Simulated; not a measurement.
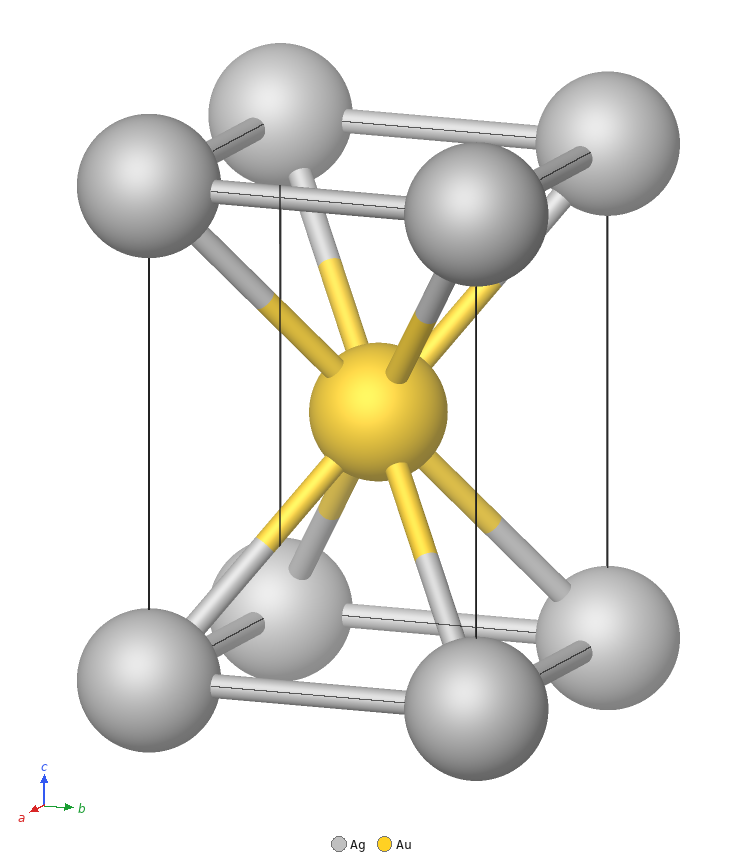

Drawn in the ball-and-stick manner and seen slightly off an axis. One conventional unit cell is framed, with atoms on its boundary repeated. Cell: a = 2.92 Å, b = 2.92 Å, c = 4.19 Å, α = 90.00°, β = 90.00°, γ = 90.00°.

The cell started as a structure type filled with these elements by a generator (whether the compound takes this form wasn't checked). Earlier steps of the study may have refined or changed the cell and positions. A calculation with the program used it as input.

> Summary of the structure:

The stoichiometry is AgAu. Symmetry: P4/mmm (No. 123), primitive tetragonal lattice. Its structure type: CuAu (L1₀) type. Atoms per cell: 2 (1 Ag, 1 Au). Ag is linked to eight Au and four Ag in a cuboctahedral arrangement (about 2.9 Å to Au, 2.9 Å to Ag). The coordination shell of Au holds eight Ag and four Au in a cuboctahedral arrangement (about 2.9 Å to Ag, 2.9 Å to Au). The bonds build a three-dimensional framework.

Calculation details: DFT r2SCAN, scalar-relativistic, plane waves, PAW; cutoff 500 eV, Brillouin-zone sampling on an 18×18×14 mesh, Gaussian smearing of 0.1 eV, no spin polarisation.

> Does it come out as a metal, or with a gap?

No gap: in this calculation bands cross the Fermi level.

> Predict the Bader charges.

Ag +0.22 e; Au -0.22 e.

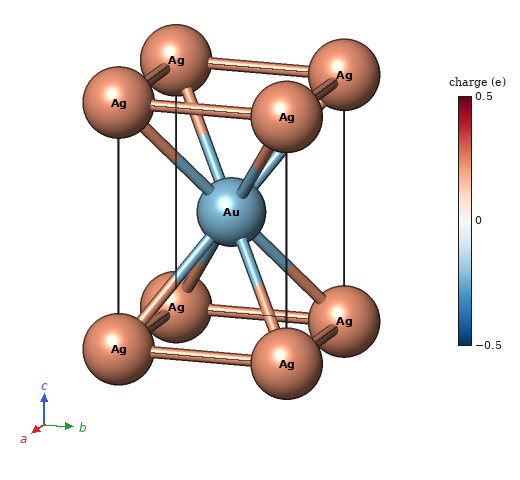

The atoms coloured by those charges. The run's cell of 2 atoms is drawn.

> Is this the optimised geometry for these settings?

No. All forces vanish to within 0.01 eV/Å. The pressure is -3.1 GPa, so the cell would contract.

The r2SCAN single point behind this (2 atoms in its input) took 43 s of wall time on one thread of Intel Xeon 6975P-C (Granite Rapids), with a peak memory of 0.89 GiB. Command: `dft run input.yaml --threads 1 --pin off --max-ram 2048MiB --backend cpu --events-out ev --progress --plain --runs-dir out`. The host was shared with other jobs. The program was a development build.
